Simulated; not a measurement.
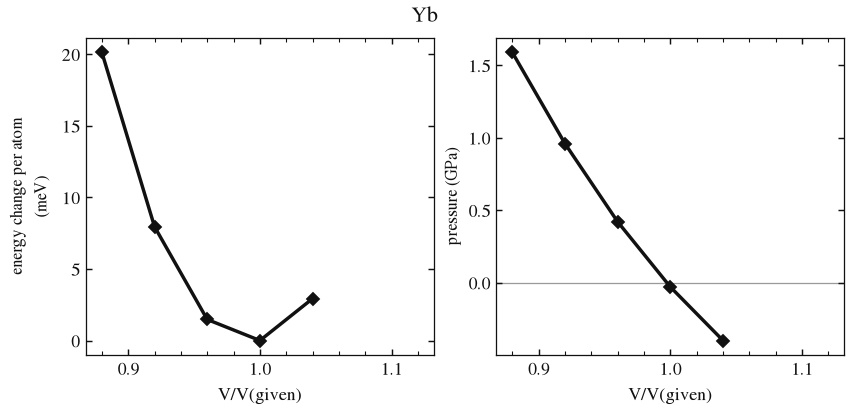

The figure shows the energy change per atom and pressure against V/V(given) for Yb, space group Pm-3m (No. 221).

Cell as given: a = 3.483 Å, b = 3.483 Å, c = 3.483 Å, α = 90.00°, β = 90.00°, γ = 90.00°; 1 atom.

Calculation: plane-wave DFT, scalar-relativistic PAW made under PBE with cores redone for the functional, no dispersion; the given relaxed cell is scaled uniformly, energy at zero smearing counts from the unscaled cell, pressure at the given Fermi-Dirac smearing is positive in compression. Level: revPBE, no spin polarisation.

wave cutoff 420 eV; smearing width 0.1 eV; k mesh 10×10×10.

V(given) is 42.26 Å³/atom.

The points at V/V(given) 1.08 and 1.12 are left out of the plot. What values does the calculation give there?

```
V/V(given)  energy change per atom (meV)  pressure (GPa)
      1.08                          9.64           -0.71
      1.12                         19.46           -0.96
```

Run times: 7 timed runs behind this (revPBE equation of state) took 1.2 to 1.8 s of wall time each (median 1.3 s), on 2 threads of Arm Neoverse V1. The hosts were shared with other jobs. The program was a development build.
